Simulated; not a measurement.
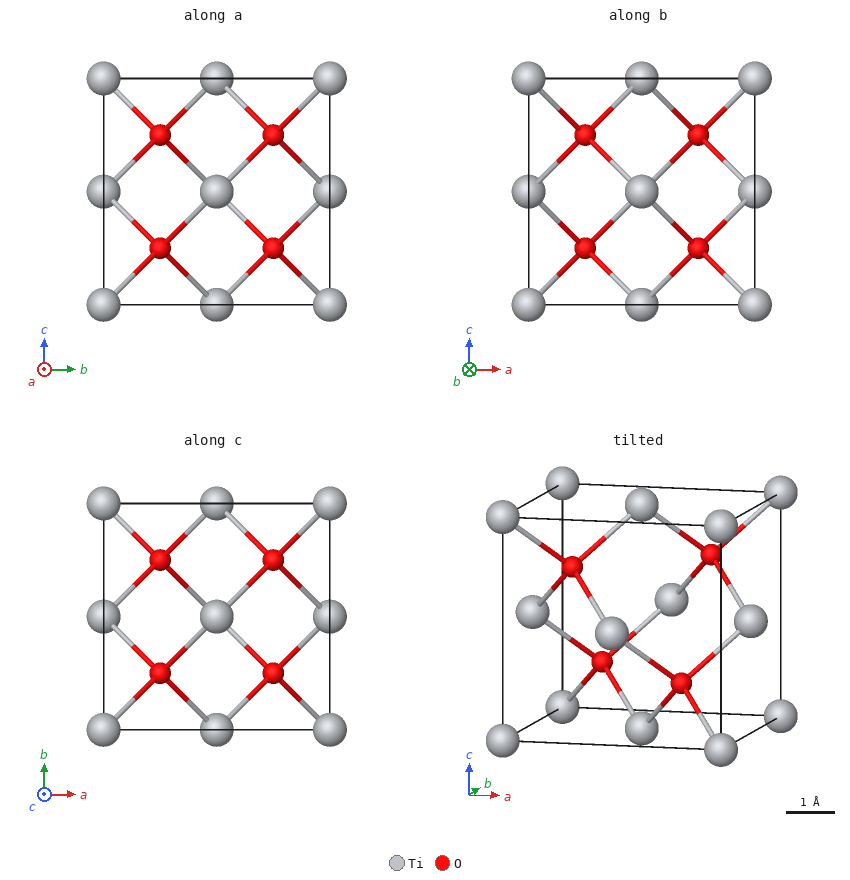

Shown here is a ball-and-stick view of the crystal, taken along the a axis, along the b axis, along the c axis and slightly off an axis. The edges of the conventional unit cell are marked.

Lattice parameters: a = 4.7173 Å, b = 4.7173 Å, c = 4.7173 Å, α = 90.000°, β = 90.000°, γ = 90.000°.

Give the structure in the form of a CIF in P1 with every atom of the cell.

```cif
data_structure
_symmetry_space_group_name_H-M 'P 1'
_symmetry_Int_Tables_number 1
_cell_length_a 4.7173
_cell_length_b 4.7173
_cell_length_c 4.7173
_cell_angle_alpha 90.000
_cell_angle_beta 90.000
_cell_angle_gamma 90.000
_cell_volume 104.98
loop_
_atom_site_label
_atom_site_type_symbol
_atom_site_fract_x
_atom_site_fract_y
_atom_site_fract_z
_atom_site_occupancy
Ti1 Ti 0.0000 0.0000 0.0000 1
O1 O 0.2500 0.2500 0.7500 1
Ti2 Ti 0.0000 0.5000 0.5000 1
O2 O 0.2500 0.7500 0.2500 1
Ti3 Ti 0.5000 0.0000 0.5000 1
O3 O 0.7500 0.2500 0.2500 1
Ti4 Ti 0.5000 0.5000 0.0000 1
O4 O 0.7500 0.7500 0.7500 1
```

The structure was taken from a structure type filled with these elements by a generator (whether the compound takes this form wasn't checked). The cell was then strained or its atoms displaced on purpose. It was run through an electronic-structure code as a DFT input.

At this level of theory the run's own cell isn't at rest (compressed, at 8 GPa), so its distances can differ from those at equilibrium, the more so the softer the solid.

The PBE+U single point behind this (2 atoms in its input) needed 9.2 s on 2 threads of Arm Neoverse V1, with a peak memory of 0.35 GiB. Launch command: `dft run input.yaml --threads 2 --pin off --max-ram 2662MiB --backend cpu --events-out ev --progress --plain --runs-dir out`. The host was shared, and the program was a development build.
